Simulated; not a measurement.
Te$_{2}$W (slab)

The calculation's input:

```
crystal:
  lattice:
    - [3.5584148297, 0.0, 0.0]
    - [-1.7792074149, 3.0816776397, 0.0]
    - [0.0, 0.0, 31.6987057624]
  atoms:
    - { symbol: W, position: [0.3333333333, 0.6666666667, 0.2839232639] }
    - { symbol: Te, position: [0.6666666667, 0.3333333333, 0.341148919] }
    - { symbol: Te, position: [0.6666666667, 0.3333333333, 0.2266976087] }
  periodic: [true, true, false]
kpoints:
  mp_grid: { grid: [12, 12, 1] }
hamiltonian:
  xc: pbesol
scf:
  occupations: { method: fermi_dirac, width: 0.02 }
relax:
  f_tol: 0.005
  cell: {}
output:
  write_density: true
  write_potential: true
  elf: true
  volumetric_format: npy
```

The fields are those of the relaxed geometry.

Started from the 2H monolayer prototype, which need not be the ambient phase.

Computed with DFT, PBEsol, plane waves, PAW.

What will maps of the valence pseudo-density and electron localisation function show?

Answer. Te–W (2.71 Å): ρ is about 0.48 e/Å³ halfway; the ELF is about 0.60 at the midpoint.

Does the calculation give a band gap?

Answer. It is gapped, with a Kohn–Sham gap of 1.2 eV at the computed k-points (the band edges may lie off the mesh, which would make the gap smaller).

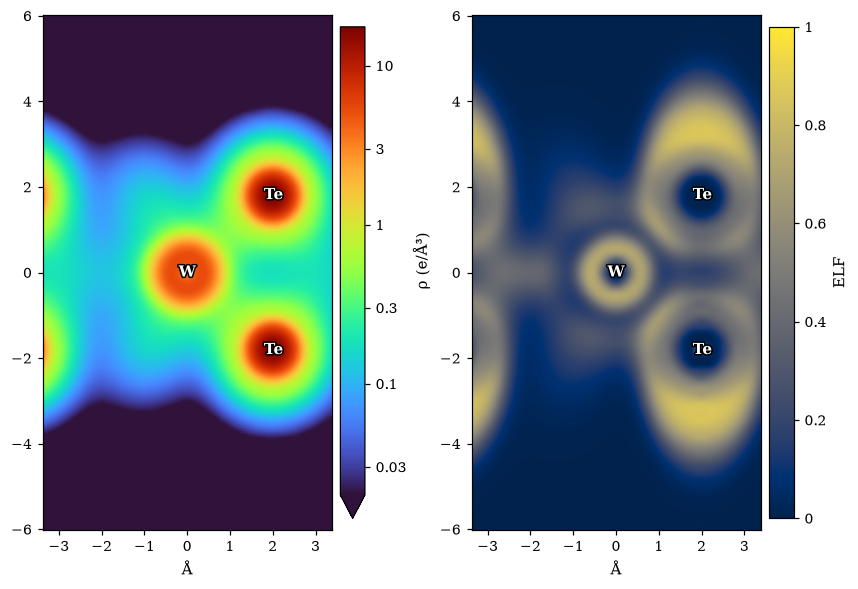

Computed valence pseudo-density and electron localisation function on the (110) plane of the calculation cell, a cut from vacuum to vacuum, in this order. 

The PBEsol relaxation behind this (3 atoms in its input) needed 12 s of wall time on one NVIDIA H100 GPU, with 2 threads of AMD EPYC 7R13 (Zen 3). The host was shared with other jobs. The program was a development build.
